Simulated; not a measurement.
System: rocksalt CsH, space group Fm-3m (No. 225), 2 atoms in the primitive cell, relaxed with r2SCAN.

```cif
data_structure
_symmetry_space_group_name_H-M 'P 1'
_symmetry_Int_Tables_number 1
_cell_length_a 4.5103
_cell_length_b 4.5103
_cell_length_c 4.5103
_cell_angle_alpha 60.000
_cell_angle_beta 60.000
_cell_angle_gamma 60.000
_cell_volume 64.88
loop_
_atom_site_label
_atom_site_type_symbol
_atom_site_fract_x
_atom_site_fract_y
_atom_site_fract_z
_atom_site_occupancy
Cs1 Cs 0.00000 0.00000 0.00000 1
H1 H 0.50000 0.50000 0.50000 1
```

Computed with an electronic-structure code: PBE, built-in PAW set, no spin polarisation, no spin-orbit coupling, 8×8×8 k mesh, 420 eV cutoff, Fermi-Dirac smearing of 0.02 eV.

Predict the main features of the band structure. The path is Γ–X–U|K–Γ–L–W–X.

A semiconductor. The gap along this path is 2.33 eV and direct: both edges lie at L. The top valence level at L is a single band, not degenerate (spin aside). The direct gaps are 4.35 eV at X, 2.33 eV at L and 4.96 eV at W.

Spin-orbit coupling is left out, which matters for Cs. LDA, GGA and most meta-GGA functionals understate gaps.

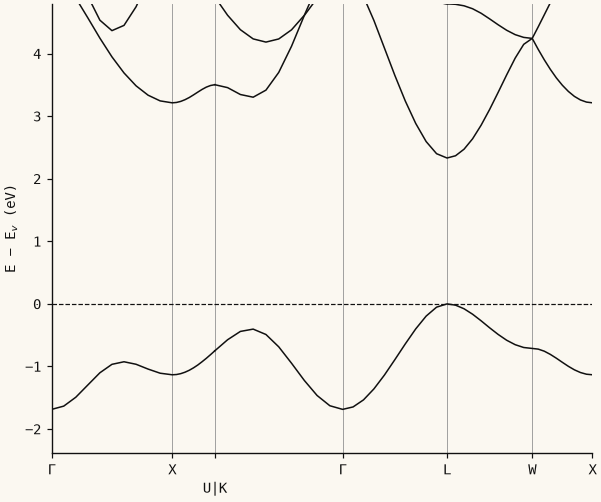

Band structure. Energies are counted from the top of the valence band.

Time and hardware: the PBE band structure behind this (2 atoms in its input) took 2.4 s of wall time on 2 threads (processor not recorded). The command was `dft run input.yaml --threads 2 --pin off --max-ram 2211MiB --backend cpu --events-out ev --progress --plain --runs-dir out`. The program was a development build.
